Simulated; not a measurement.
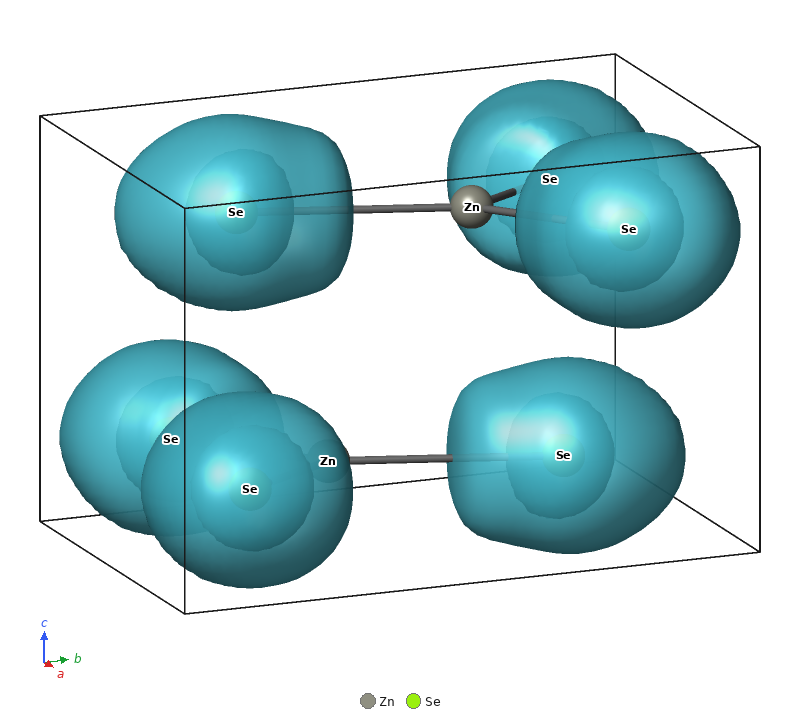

ZnSe3. Isosurface of the ELF at 0.7 (cyan), seen slightly off an axis. Core shells and regions of very low density are left out. Sticks mark near contacts.

Space group P6₃/mmc; a structure generated by program, which may or may not match a known phase.

The calculation used an electronic-structure code, DFT PBE, scalar-relativistic, plane waves, PAW.

In a PAW calculation such maps are meaningful between the atoms, not at the nuclei.

```cif
data_structure
_symmetry_space_group_name_H-M 'P 1'
_symmetry_Int_Tables_number 1
_cell_length_a 7.6690
_cell_length_b 7.6690
_cell_length_c 4.1154
_cell_angle_alpha 90.000
_cell_angle_beta 90.000
_cell_angle_gamma 120.000
_cell_volume 209.61
loop_
_atom_site_label
_atom_site_type_symbol
_atom_site_fract_x
_atom_site_fract_y
_atom_site_fract_z
_atom_site_occupancy
Zn1 Zn 0.33333 0.66667 0.75000 1
Zn2 Zn 0.66667 0.33333 0.25000 1
Se1 Se 0.84832 0.69663 0.25000 1
Se2 Se 0.30337 0.15168 0.25000 1
Se3 Se 0.84832 0.15168 0.25000 1
Se4 Se 0.15168 0.30337 0.75000 1
Se5 Se 0.69663 0.84832 0.75000 1
Se6 Se 0.15168 0.84832 0.75000 1
```

Where are the electrons localised?

Answer. The ELF exceeds this value in six regions wrapped around Se (the valence shell of each), counted in one cell of 8 atoms. Any copies at cell faces, edges or corners count once.

Values along some short contacts:
Zn–Se (2.41 Å): the ELF is about 0.60 at the midpoint.

Does the calculation give a band gap?

Answer. It is gapless in this calculation (a metal or semimetal).

Which way does charge flow, and how much by Bader's partition?

Answer. Electrons move from Zn towards Se. Bader charges: Zn +0.63 and Se −0.21 e.

Time and hardware: the PBE single point behind this (8 atoms in its input) took 3 min (wall time) on one thread of Intel Xeon Platinum 8488C (Sapphire Rapids), with a peak memory of 1.4 GiB. Launch command: `dft run input.yaml --threads 1 --pin off --max-ram 2560MiB --backend cpu --events-out ev --progress --plain --runs-dir out`. The host was shared with other jobs. The program was a development build.
